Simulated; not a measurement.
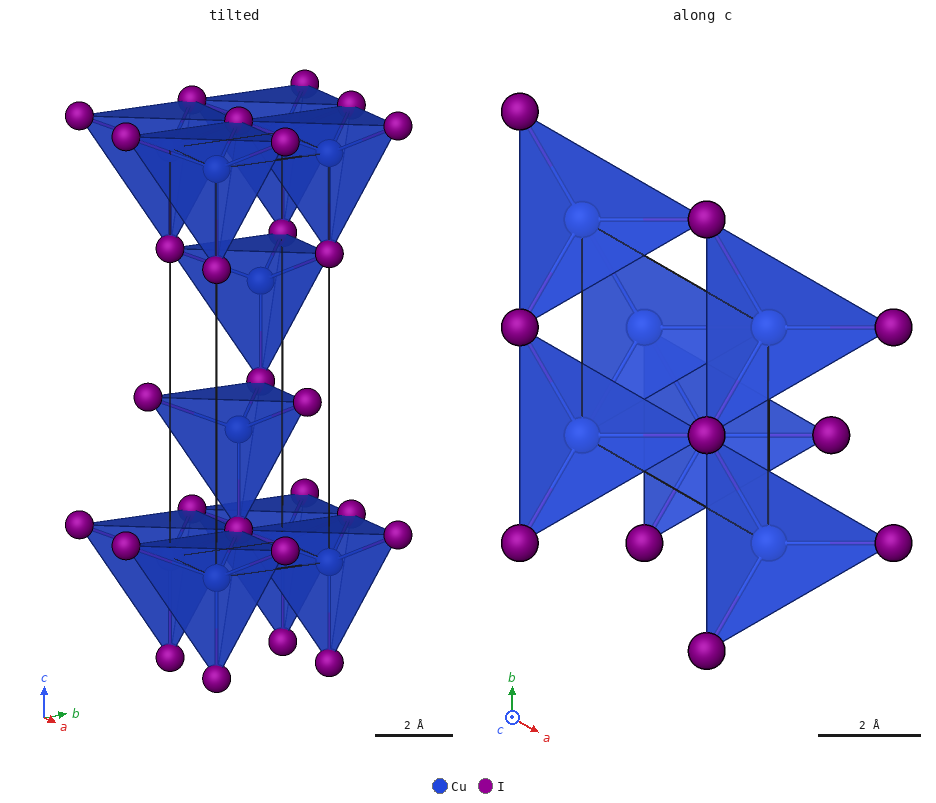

Structure drawing (polyhedral), viewed slightly off an axis and along the c axis. The frame is the conventional unit cell; atoms at its boundary are shown with their periodic copies. A few atoms beyond the faces are included.

CuI, space group R3m (No. 160), a = 4.260 Å, b = 4.260 Å, c = 10.733 Å, α = 90.00°, β = 90.00°, γ = 120.00°. It goes back to a structure type filled with these elements by a generator (whether the compound takes this form wasn't checked). The cell was then strained or its atoms displaced on purpose. It was run through an electronic-structure code as a DFT input.

This one geometry was computed with an electronic-structure code (DFT, plane waves, PAW) at three levels of theory: r2SCAN, PBE and HSE06. It was relaxed with r2SCAN and then strained.

How does the band gap change with the level of theory?

PBE: a gap of 1.08 eV, direct; r2SCAN: a gap of 1.56 eV, direct; HSE06: a gap of 2.58 eV, direct.

Collect the results in a table.

| level | cutoff (eV) | k-mesh of the run's cell | gap (eV) | pressure (GPa) |
| --- | --- | --- | --- | --- |
| r2SCAN | 500 | 8×8×8 | 1.56 | -1.2 |
| PBE | 420 | 8×8×8 | 1.08 | 0.0 |
| HSE06 | 420 | 6×6×6 | 2.58 | 0.2 |

Gaps are taken on the k-mesh, the band path or extra points of each run.

Wall time of the runs with 2 atoms in the input: PBE single point, 5.4 s; r2SCAN single point, 13 s; HSE06 single point, 2.6 min. They ran on 4 threads (processor not recorded). Launch command: `dft run input.yaml --threads 4 --pin off --max-ram 3686MiB --backend cpu --events-out ev --progress --plain --runs-dir out`. Each time covers all that its run computed. The program was a development build.
